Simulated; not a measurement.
**Energy of Pt along an even scaling of the cell**

System: Pt (4 atoms in the cell).
Method: DFT, PBEsol, plane waves (420 eV) with PAW, scalar-relativistic, no spin polarisation.

The 5 runs differ only in the geometry, by an even scaling of the cell at fixed fractional positions.

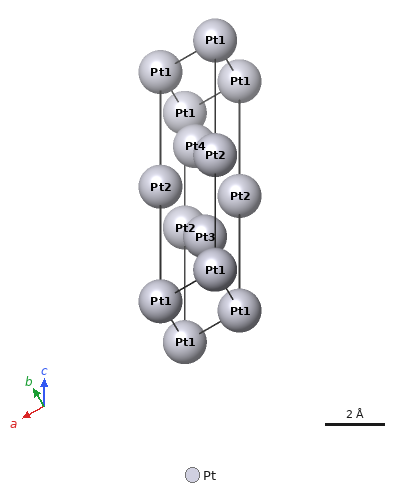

Figure 1. The structure of run 3 (spheres-only view of the cell of the calculation, seen at an oblique angle; atoms are numbered from 1 in the order of the input).

### Input of run 3
```yaml
crystal:
  lattice:
    - [2.7912460746, 0.0, 0.0]
    - [-1.3956230373, 2.4172900088, 0.0]
    - [0.0, 0.0, 9.3078028147]
  atoms:
    - { symbol: Pt, position: [1.0, 0.0, 0.0] }
    - { symbol: Pt, position: [1.0, 0.0, 0.5] }
    - { symbol: Pt, position: [0.3333333333, 0.6666666667, 0.25] }
    - { symbol: Pt, position: [0.6666666667, 0.3333333333, 0.75] }
hamiltonian:
  xc: pbesol
  pseudopotentials:
    kind: paw
    paw:
      Pt: "pseudopotentials/Pt.paw"
basis:
  ecutwfc: 420
  fft_grid_basis: typed
kpoints:
  mp_grid: { grid: [15, 15, 4], shift: [0, 0, 0] }
magnetization:
  spin_polarized: false
scf:
  occupations: { method: fermi_dirac, width: 0.1 }
  lower_state_search: "off"
output:
  stress: true
```

Lattice vectors (Å) and fractional positions of run 3:
```
   2.791246    0.000000    0.000000
  -1.395623    2.417290    0.000000
   0.000000    0.000000    9.307803
Pt  1.000000  0.000000  0.000000
Pt  1.000000  0.000000  0.500000
Pt  0.333333  0.666667  0.250000
Pt  0.666667  0.333333  0.750000
```

Run 2 differs from it as follows:
```diff
-    - [2.7912460746, 0.0, 0.0]
-    - [-1.3956230373, 2.4172900088, 0.0]
-    - [0.0, 0.0, 9.3078028147]
+    - [2.7549920221, 0.0, 0.0]
+    - [-1.377496011, 2.3858930783, 0.0]
+    - [0.0, 0.0, 9.1869085749]
```

### Results, with one run withheld

```tsv
run	volume per atom (Å³)	free energy per atom, from the lowest run given (meV)	pressure (GPa)
1	14.493	3.59	12.89
2	15.097	?	?
3	15.701	0.00	−9.99
4	16.304	52.78	−17.68
5	16.908	131.00	−23.56
```

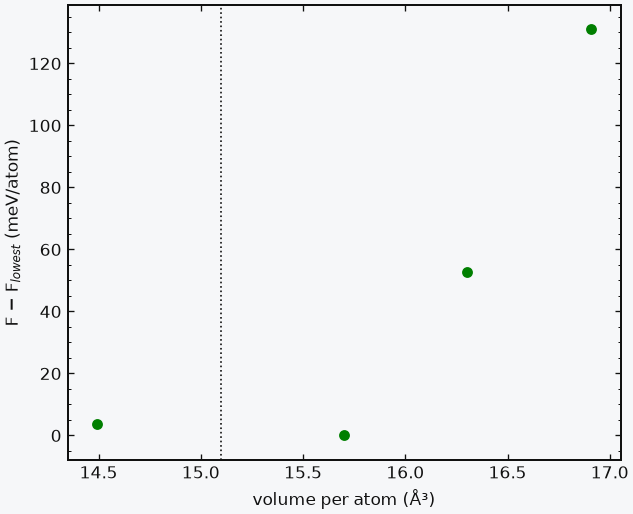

Figure 2. Free energy per atom of the runs given; the dotted line marks run 2.

Fit the runs given and predict run 2.

A quadratic polynomial in V^(−2/3) (the Birch–Murnaghan form), fitted to the 4 runs given, misses them by at most 0.59 meV per atom. With x = V^(−2/3) − 0.15876 Å⁻², it reads F = 7.4052 − 10427 x + 1.0582e+06 x² (meV per atom). At run 2 it gives −18.28 meV per atom, and the run itself gives −19.66. The slope of the fit gives a pressure −dF/dV of 0.05 GPa there, and the run prints −0.01 GPa. The two needn't agree exactly: the fit is approximate, and the printed stress carries an error of its own. The fit has its minimum at 15.100 Å³ per atom, where V d²F/dV² gives 267 GPa. Cell shape and fractional positions are held, so this is the stiffness under even scaling; the relaxed bulk modulus wasn't computed.

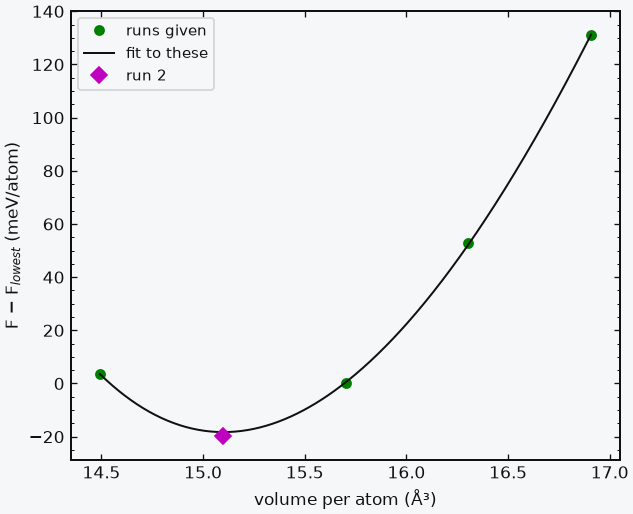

Figure 3. The fit and the withheld run.

### Output, shortened to warnings, some set-up lines, iterations and results (run 2)
```
Warning: [file] the record states the generating functional pbe (its physics header spells it `PBE`), which answers neither for hamiltonian.xc's functional nor for the pbesol family's — results may be inconsistent (PPs are generated against a specific XC)
Basis set: ecut = 420 eV, 1177 PW (Γ)
Symmetry: 24 space group operations
k-points: 81 of 900
Initial density: superposition of atomic densities (neutral atoms: chi_scale 0, normalization atom), corrected by the library's trained network
[...]
SCF iter   1: F=—  HF=-49535.269351 eV  |F-HF|=—  |Δ(HF+E_count)|=         —  Δρ=8.11e-3  dr2=3.07e-2  ethr=1.77e-3  ⟨swp⟩=6.0  Hψ=12609  notcnv=0  defer=24
SCF iter   2: F=—  HF=-49535.265609 eV  |F-HF|=—  |Δ(HF+E_count)|=   3.74e-3  Δρ=4.16e-3  dr2=8.07e-3  ethr=4.27e-5  ⟨swp⟩=1.9  Hψ=4916  notcnv=0  defer=22
SCF iter   3: F=—  HF=-49535.263941 eV  |F-HF|=—  |Δ(HF+E_count)|=   1.67e-3  Δρ=5.58e-4  dr2=1.32e-4  ethr=1.12e-5  ⟨swp⟩=2.0  Hψ=4937  notcnv=0  defer=22
SCF iter   4: F=—  HF=-49535.263949 eV  |F-HF|=—  |Δ(HF+E_count)|=   8.28e-6  Δρ=1.01e-4  dr2=8.40e-6  ethr=1.83e-7  ⟨swp⟩=1.5  Hψ=4108  notcnv=0  defer=22
SCF iter   5: F=—  HF=-49535.263954 eV  |F-HF|=—  |Δ(HF+E_count)|=   4.97e-6  Δρ=2.85e-5  dr2=5.22e-7  ethr=1.17e-8  ⟨swp⟩=1.7  Hψ=5280  notcnv=0  defer=22
SCF iter   6: F=-49535.263954 eV  HF=-49535.263954 eV  |F-HF|=1.10e-8  |Δ(HF+E_count)|=   6.72e-8  Δρ=6.54e-6  dr2=2.36e-8  ethr=1.39e-10  ⟨swp⟩=4.0  Hψ=11397  notcnv=0
SCF 1 converged in 6 iterations: F = -49535.263954 eV  dr2 = 2.36e-8
SCF converged after 6 iterations
Free energy (F): -49535.263954 eV
Harris-Foulkes:  -49535.263954 eV  (|F-HF|=1.10e-8)
Internal energy: -49535.043582 eV  (E = F + TS)
E sigma→0 (E₀):  -49535.153768 eV
Entropy (-TS):   -0.220372 eV (-55.093 meV/atom)
Fermi energy:    23.213982 eV
--- Per-component energies (eV) ---
  E_band       = -528.526827
  E_kinetic    = 2552.064860
  E_local      = -5860.534957  (includes V_loc(G=0)·N_el)
  E_nonlocal   = 811.993963
  E_hartree    = 2170.951586
  E_xc         = -1041.685616
  E_vxc        = -1210.077859  (∫ρ·V_xc dr)
  E_paw        = -37265.308718  (= ΣΔE_a)
  E_vpaw       = -1163.867657  (= ΣTr[D̂ρ^β])
  E_aug_tail   = 0.000733  (compensation charges beyond the density's cutoff)
  E_ewald      = -10903.673360
  E_core_change = 1.147925  (= ΣΔE_core)
  E_smearing   = -0.220372  (= −TS)
  E_closure    = 0.000000  (closes the sum)
  Σ components = -49535.263954   (vs F -49535.263954, Δ=0.00e0)
--- Stress (GPa, compression-positive) ---
       -0.135295       0.000000      -0.000000
        0.000000      -0.135295      -0.000000
       -0.000000      -0.000000       0.242759
  P = ⅓ Tr σ = -0.0093 GPa (-0.093 kbar)
```

The program warns: the PAW datasets were made with another functional. Spin–orbit coupling is left out, which matters for Pt.

Run times: 5 timed runs behind this (PBEsol equation of state; inputs of 4 atoms) needed 3.8 to 4.4 s of wall time each (median 4.4 s), on 2 threads (processor not recorded). The program was a development build.
